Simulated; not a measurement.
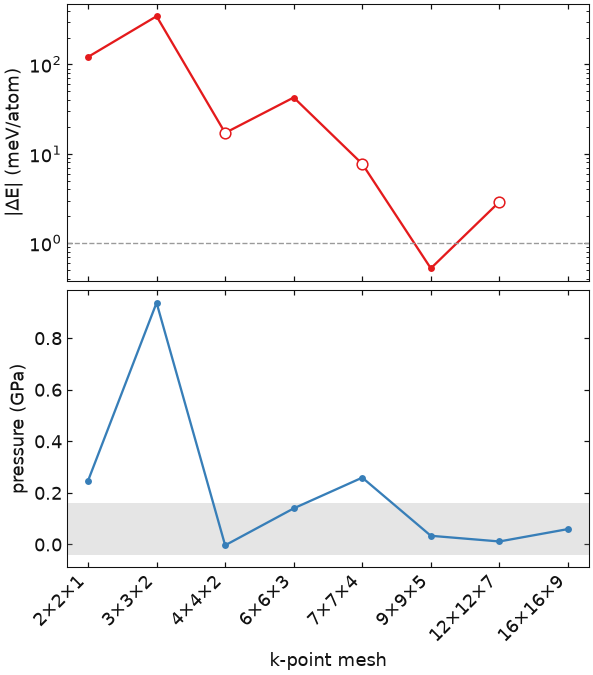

Convergence test: the k-point mesh is varied and all else is held.
- system: Mg (P6_3/mmc, 2 atoms in the cell)
- method: unnamed code, DFT, r2SCAN, plane waves (500 eV) with PAW, scalar-relativistic; Fermi–Dirac smearing of 0.1 eV
ΔE is the free energy less its value at the densest setting, 16×16×9.
Dashed lines or grey bands mark the tolerance: 1 meV/atom and 0.1 GPa.
On logarithmic panels, open markers lie below the reference value and filled ones above.

Q: What is enough for the free energy to 1 meV/atom?

A: The free energy at the last setting but one, 12×12×7, is still more than 1 meV/atom from the densest setting's value, so the scan doesn't show it converged. The closer agreement at 9×9×5 is by chance. It is off by 120 meV/atom at 2×2×1, 350 meV/atom at 3×3×2, 43 meV/atom at 6×6×3 and 2.9 meV/atom at 12×12×7.

Q: And the pressure, to 0.1 GPa?

A: The pressure is within 0.1 GPa of the densest setting's value from 9×9×5 on. The agreement at 4×4×2 and 6×6×3 is by chance. It is 0.25 GPa at 2×2×1, 0.94 GPa at 3×3×2, −0.00 GPa at 4×4×2, 0.26 GPa at 7×7×4 and 0.06 GPa at 16×16×9.

Timing: 8 timed runs behind this (inputs of 2 atoms) took 0.65 to 4.5 s of wall time each (median 1.2 s), on 2 threads of Arm Neoverse V2. Launch command: `dft run input.yaml --threads 2 --pin off --max-ram 5120MiB --backend cpu --events-out ev --progress --plain --runs-dir out`. The hosts were shared with other jobs. The program was a development build.
